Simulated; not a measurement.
# Geometry relaxation, with input and output: Zr3Si2 (part 2 of 2)

Continued. System: Zr3Si2 (P6/mmm, 5 atoms in the cell). Method: DFT PBE, scalar-relativistic, plane waves, PAW, no spin polarisation; cutoff 420 eV, 12×12×8 k-mesh, Gaussian smearing of 0.1 eV. The structure was made by a generator, so it may or may not be a known phase.

Geometry of the input (Å; fractional positions):
```
5.5167  0.0000  0.0000
-2.7584  4.7776  0.0000
0.0000  0.0000  4.8255
Zr 0.5000  0.0000  0.0000
Zr 0.0000  0.5000  0.0000
Zr 0.5000  0.5000  0.0000
Si 0.0000  0.0000  0.7526
Si 0.0000  0.0000  0.2474
```

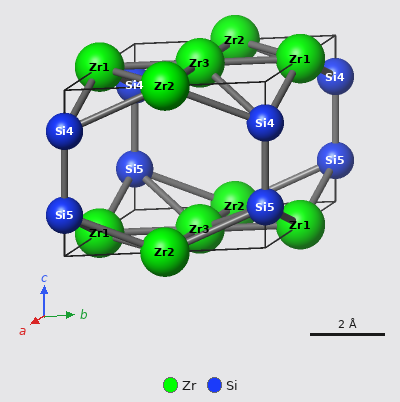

Figure 1. The geometry at step 3 of the log (ball-and-stick view of the cell of the calculation, seen slightly off an axis; atoms are numbered from 1 in the order of the input).

**The program's output, continued**
```
SCF iter   1: F=—  HF=-13820.789065 eV  |F-HF|=—  |Δ(HF+E_count)|=         —  Δρ=1.30e-4  dr2=4.83e-5  ethr=1.02e-7  ⟨swp⟩=2.7  Hψ=13563  notcnv=0
preconditioner: auto → Kerker (q_TF=auto, 2.293 Å⁻¹)  [metal: Δε(μ)=0.015 eV  Ē_g=4.151 eV  σ=0.100 eV  W_gap=0.09  n_scr=26 (ndim 8)  ℏωp=14.9 eV  f_vac=0.000  D(μ)=4.19/eV (n_scr^D=26)]
SCF iter   2: F=—  HF=-13820.789052 eV  |F-HF|=—  |Δ(HF+E_count)|=   1.26e-5  Δρ=7.86e-5  dr2=1.83e-5  ethr=1.02e-7  ⟨swp⟩=1.0  Hψ=2565  notcnv=0
SCF iter   3: F=—  HF=-13820.789047 eV  |F-HF|=—  |Δ(HF+E_count)|=   5.05e-6  Δρ=1.83e-5  dr2=1.56e-6  ethr=4.17e-8  ⟨swp⟩=1.9  Hψ=2865  notcnv=0
SCF iter   4: F=—  HF=-13820.789047 eV  |F-HF|=—  |Δ(HF+E_count)|=   3.97e-7  Δρ=7.78e-6  dr2=1.60e-7  ethr=3.55e-9  ⟨swp⟩=2.0  Hψ=2993  notcnv=0
SCF iter   5: F=-13820.789047 eV  HF=-13820.789047 eV  |F-HF|=4.89e-9  |Δ(HF+E_count)|=   2.32e-8  Δρ=1.96e-6  dr2=5.84e-9  ethr=1.59e-10  ⟨swp⟩=4.3  Hψ=8375  notcnv=0
SCF 5 converged in 5 iterations: F = -13820.789047 eV  dr2 = 5.84e-9
relax step   5: F+E_penalty+E_count = -13820.78904669 eV  Δ(F+E_penalty+E_count) = -9.372e-5 eV  max|allowed force component| = 1.080e-3 eV/Å  Δτ_max = 0.0007 Å  P = +0.004 GPa  Ω = 124.755 Å³  energy of the carried Pulay correction = +2.937e-4 eV  (5 SCF iters, dr2 threshold 6.99e-8 eV, accepted)
Basis set: ecut = 420 eV, 2427 PW (Γ), exchange–correlation on 80×80×64 points (8 copies of the dense FFT grid, shifted against one another)
Initial wavefunctions: pseudopotential atomic-orbital guess (no wavefunctions were taken with the density)
iter 1 solved again at ethr=1.15e-7 eV; its pass at ethr=3.10e-3 eV (dr2=5.06e-5 eV) is discarded
SCF iter   1: F=—  HF=-13820.788822 eV  |F-HF|=—  |Δ(HF+E_count)|=         —  Δρ=2.63e-5  dr2=9.84e-8  ethr=1.15e-7  ⟨swp⟩=3.7  Hψ=19826  notcnv=0
preconditioner: auto → Kerker (q_TF=auto, 2.293 Å⁻¹)  [metal: Δε(μ)=0.014 eV  Ē_g=4.151 eV  σ=0.100 eV  W_gap=0.08  n_scr=26 (ndim 8)  ℏωp=14.9 eV  f_vac=0.000  D(μ)=4.19/eV (n_scr^D=26)]
SCF iter   2: F=—  HF=-13820.788831 eV  |F-HF|=—  |Δ(HF+E_count)|=   8.93e-6  Δρ=1.36e-5  dr2=2.74e-8  ethr=2.24e-10  ⟨swp⟩=2.8  Hψ=4233  notcnv=0
SCF iter   3: F=—  HF=-13820.788831 eV  |F-HF|=—  |Δ(HF+E_count)|=   2.15e-7  Δρ=1.95e-6  dr2=1.97e-9  ethr=6.24e-11  ⟨swp⟩=2.0  Hψ=4113  notcnv=0
SCF iter   4: F=—  HF=-13820.788831 eV  |F-HF|=—  |Δ(HF+E_count)|=   3.65e-9  Δρ=4.79e-7  dr2=4.90e-10  ethr=4.48e-12  ⟨swp⟩=2.3  Hψ=3713  notcnv=0
SCF iter   5: F=—  HF=-13820.788831 eV  |F-HF|=—  |Δ(HF+E_count)|=  2.04e-10  Δρ=1.48e-7  dr2=6.44e-11  ethr=1.11e-12  ⟨swp⟩=2.0  Hψ=3379  notcnv=0
SCF iter   6: F=-13820.788831 eV  HF=-13820.788831 eV  |F-HF|=7.28e-12  |Δ(HF+E_count)|=  2.18e-11  Δρ=5.35e-8  dr2=7.51e-12  ethr=1.00e-12  ⟨swp⟩=5.0  Hψ=8864  notcnv=0
SCF 6 converged in 6 iterations: F = -13820.788831 eV  dr2 = 7.51e-12
relax step   6: F+E_penalty+E_count = -13820.78883127 eV  Δ(F+E_penalty+E_count) = +2.154e-4 eV  max|allowed force component| = 1.107e-3 eV/Å  Δτ_max = 0.0000 Å  P = +0.002 GPa  Ω = 124.755 Å³  stress off target by 5.79e-3 GPa  SCF on the basis re-selected at this cell (its energy is not comparable with the rows above)  (6 SCF iters)
basis re-selected at this cell: Δ(F+E_penalty+E_count) = +2.154e-4 eV, ΔP = -0.002 GPa vs the last step (what re-selecting the basis moved, of the pressure what is left beyond the Pulay correction that the steps carried, after the strain that the cell walked since its last selection, with what the two solves' SCF thresholds leave and, on support functions, any second-order correction that the steps lacked; it is no measure of the basis error at this ecutwfc). The dense FFT grid was sized anew with the basis: this SCF ran on 40×40×32 points, the steps before it on 40×40×36, so part of this shift can come from that change (see relax.cell in the input reference). This SCF's stress stands 5.79e-3 GPa from its target on what of the cell is left free (relax.cell.stress_tol is 5.00e-2 GPa) and its largest allowed force component is 1.11e-3 eV/Å (relax.f_tol is 1.00e-2 eV/Å): within both
SCF converged after 6 iterations
Free energy (F): -13820.788831 eV
Harris-Foulkes:  -13820.788831 eV  (|F-HF|=7.28e-12)
Internal energy: -13820.767883 eV  (E = F + TS)
E sigma→0 (E₀):  -13820.778357 eV
Entropy (-TS):   -0.020948 eV (-4.190 meV/atom)
Fermi energy:    9.302902 eV
--- Per-component energies (eV) ---
  E_band       = -420.622281
  E_kinetic    = 1084.344074
  E_local      = -3060.565602  (includes V_loc(G=0)·N_el)
  E_nonlocal   = 296.797860
  E_hartree    = 1086.324179
  E_xc         = -594.917261
  E_vxc        = -665.898953  (∫ρ·V_xc dr)
  E_paw        = -9889.062963  (= ΣΔE_a)
  E_vpaw       = -247.948221  (= ΣTr[D̂ρ^β])
  E_aug_tail   = 0.000089  (compensation charges beyond the density's cutoff)
  E_ewald      = -2743.688260
  E_smearing   = -0.020948  (= −TS)
  E_closure    = -0.000000  (closes the sum)
  Σ components = -13820.788831   (vs F -13820.788831, Δ=0.00e0)
--- Forces (eV/Å), atoms counted from 1 ---
  atom   1  Zr     0.00000000     0.00000000     0.00000000
  atom   2  Zr     0.00000000     0.00000000     0.00000000
  atom   3  Zr    -0.00000000    -0.00000000     0.00000000
  atom   4  Si    -0.00000000    -0.00000000    -0.00110699
  atom   5  Si     0.00000000     0.00000000     0.00110699
  max |Σ_I F_I| component: 2.17e-19 eV/Å
--- Stress (GPa, compression-positive) ---
        0.005400      -0.000000       0.000000
       -0.000000       0.005400       0.000000
        0.000000       0.000000      -0.005788
  P = ⅓ Tr σ = 0.0017 GPa (0.017 kbar)
--- Band table (eV; the first three rows and the last of 95) ---
  k-point 0: bands = ["-39.4509", "-39.0924", "-39.0924", "-18.6588", "-17.8552", "-17.8552", "-17.6119", "-17.2798", "-17.2798", "-16.6757", "-16.3811", "-16.3811", "-0.8334", "4.8658", "5.9183", "6.2663", "7.1948", "7.1948", "7.6256", "7.6256", "7.7631", "8.0836", "8.0836", "8.6289", "10.8257", "10.8257", "12.4025"]
  k-point 1: bands = ["-39.4509", "-39.0924", "-39.0924", "-18.6586", "-17.8551", "-17.8551", "-17.6132", "-17.2806", "-17.2806", "-16.6757", "-16.3811", "-16.3811", "-0.7400", "4.0888", "5.8640", "7.1288", "7.1288", "7.1985", "7.6398", "7.6398", "7.6848", "8.1469", "8.1469", "8.8014", "10.9560", "10.9560", "12.4069"]
  k-point 2: bands = ["-39.4508", "-39.0924", "-39.0924", "-18.6583", "-17.8548", "-17.8548", "-17.6166", "-17.2826", "-17.2826", "-16.6756", "-16.3810", "-16.3810", "-0.4695", "2.9875", "5.9164", "6.9942", "6.9942", "7.5126", "7.6732", "7.6732", "8.2778", "8.2778", "8.3763", "9.4288", "11.3405", "11.3405", "12.4180"]
  k-point 94: bands = ["-39.2751", "-39.2751", "-39.0931", "-17.8305", "-17.8305", "-17.6094", "-17.4555", "-17.4555", "-17.2869", "-17.0310", "-17.0310", "-16.6850", "0.9806", "1.5076", "6.1779", "6.1779", "7.3443", "7.3443", "8.8270", "8.8270", "8.9414", "8.9414", "9.0529", "9.6153", "10.9981", "10.9981", "11.7937"]
--- Relaxed structure (5 steps of the walk, 5 accepted, 1 SCFs on fresh bases) ---
  F+E_penalty+E_count = -13820.78883127 eV   max|allowed force component| = 1.107e-3 eV/Å   (the final SCF, on the basis selected at the relaxed cell)
  cell:  # Å, volume = 124.7552 Å³
    - [5.532037238246976, -2.8947593227076802e-11, 4.225454035550566e-34]
    - [-2.7660186190984186, 4.790884783017861, -2.4176728958651904e-34]
    - [2.1560103558024187e-34, -3.080014794003456e-35, 4.707146410301607]
  atoms:
    - { symbol: Zr, position: [0.5, 4.221903528419122e-70, 2.0787244167492374e-35] }
    - { symbol: Zr, position: [2.3445603112556096e-70, 0.5, 1.9124264634092977e-35] }
    - { symbol: Zr, position: [0.5, 0.5, -6.651918133597557e-35] }
    - { symbol: Si, position: [-2.030186906476293e-34, -1.167351764224154e-35, 0.7520953099459105] }
    - { symbol: Si, position: [-1.5852835124361325e-34, 2.275916029195599e-35, 0.24790469005408952] }
```

**Trajectory as extended XYZ (Å, eV, eV/Å), 6 frames, from step=1 to step=6**
```
5
Lattice="5.5167 0.0000 0.0000 -2.7584 4.7776 0.0000 0.0000 0.0000 4.8255" Properties=species:S:1:pos:R:3:forces:R:3 step=1 energy=-13820.77294 pressure_GPa=-0.49
Zr    2.7584    0.0000    0.0000    0.0000   0.0000   0.0000
Zr   -1.3792    2.3888    0.0000    0.0000   0.0000   0.0000
Zr    1.3792    2.3888    0.0000    0.0000   0.0000   0.0000
Si    0.0000    0.0000    3.6318    0.0000   0.0000  -0.0343
Si    0.0000    0.0000    1.1937    0.0000   0.0000   0.0343
5
Lattice="5.5181 0.0000 0.0000 -2.7591 4.7789 0.0000 0.0000 0.0000 4.7804" Properties=species:S:1:pos:R:3:forces:R:3 step=2 energy=-13820.78231 pressure_GPa=-0.19
Zr    2.7591    0.0000    0.0000    0.0000   0.0000   0.0000
Zr   -1.3795    2.3894    0.0000    0.0000   0.0000   0.0000
Zr    1.3795    2.3894    0.0000    0.0000   0.0000   0.0000
Si    0.0000    0.0000    3.5958    0.0000   0.0000  -0.0076
Si    0.0000    0.0000    1.1847    0.0000   0.0000   0.0076
5
Lattice="5.5562 0.0000 0.0000 -2.7781 4.8118 0.0000 0.0000 0.0000 4.6667" Properties=species:S:1:pos:R:3:forces:R:3 step=3 energy=-13820.78452 pressure_GPa=-0.37
Zr    2.7781    0.0000    0.0000    0.0000   0.0000   0.0000
Zr   -1.3891    2.4059    0.0000    0.0000   0.0000   0.0000
Zr    1.3891    2.4059    0.0000    0.0000   0.0000   0.0000
Si    0.0000    0.0000    3.5113    0.0000   0.0000  -0.0286
Si    0.0000    0.0000    1.1554    0.0000   0.0000   0.0286
5
Lattice="5.5279 0.0000 0.0000 -2.7639 4.7873 0.0000 0.0000 0.0000 4.7094" Properties=species:S:1:pos:R:3:forces:R:3 step=4 energy=-13820.78895 pressure_GPa=0.11
Zr    2.7639    0.0000    0.0000    0.0000   0.0000   0.0000
Zr   -1.3820    2.3936    0.0000    0.0000   0.0000   0.0000
Zr    1.3820    2.3936    0.0000    0.0000   0.0000   0.0000
Si    0.0000    0.0000    3.5412    0.0000   0.0000   0.0120
Si    0.0000    0.0000    1.1682    0.0000   0.0000  -0.0120
5
Lattice="5.5320 0.0000 0.0000 -2.7660 4.7909 0.0000 0.0000 0.0000 4.7071" Properties=species:S:1:pos:R:3:forces:R:3 step=5 energy=-13820.78905 pressure_GPa=0.00
Zr    2.7660    0.0000    0.0000    0.0000   0.0000   0.0000
Zr   -1.3830    2.3954    0.0000    0.0000   0.0000   0.0000
Zr    1.3830    2.3954    0.0000    0.0000   0.0000   0.0000
Si    0.0000    0.0000    3.5402    0.0000   0.0000  -0.0011
Si    0.0000    0.0000    1.1669    0.0000   0.0000   0.0011
5
Lattice="5.5320 0.0000 0.0000 -2.7660 4.7909 0.0000 0.0000 0.0000 4.7071" Properties=species:S:1:pos:R:3:forces:R:3 step=6 energy=-13820.78883 pressure_GPa=0.00
Zr    2.7660    0.0000    0.0000    0.0000   0.0000   0.0000
Zr   -1.3830    2.3954    0.0000    0.0000   0.0000   0.0000
Zr    1.3830    2.3954    0.0000    0.0000   0.0000   0.0000
Si    0.0000    0.0000    3.5402    0.0000   0.0000  -0.0011
Si    0.0000    0.0000    1.1669    0.0000   0.0000   0.0011
```

**Summary**

```json
{"quantity": "outcome", "value": "converged"}
{"quantity": "space group (tolerance 0.01 Å)", "value": "P6/mmm (191)"}
{"quantity": "electrons treated", "value": "44"}
{"quantity": "free energy", "value": "−13820.7888 eV"}
{"quantity": "Fermi energy", "value": "9.303 eV"}
{"quantity": "gap on the k-point mesh", "value": "none (metallic)"}
{"quantity": "pressure", "value": "0.00 GPa"}
{"quantity": "final volume", "value": "124.76 Å³"}
{"quantity": "largest force (length of the vector) at the end", "value": "0.001 eV/Å"}
{"quantity": "final cell", "value": "a = 5.532 Å, b = 5.532 Å, c = 4.707 Å, α = 90.00°, β = 90.00°, γ = 120.00°"}
{"quantity": "hardware", "value": "1 thread of Intel Xeon @ 2.50GHz (Skylake/Cascade Lake), 189 GiB of memory available, shared host"}
{"quantity": "wall time", "value": "4.2 min"}
{"quantity": "peak memory", "value": "0.59 GiB"}
```
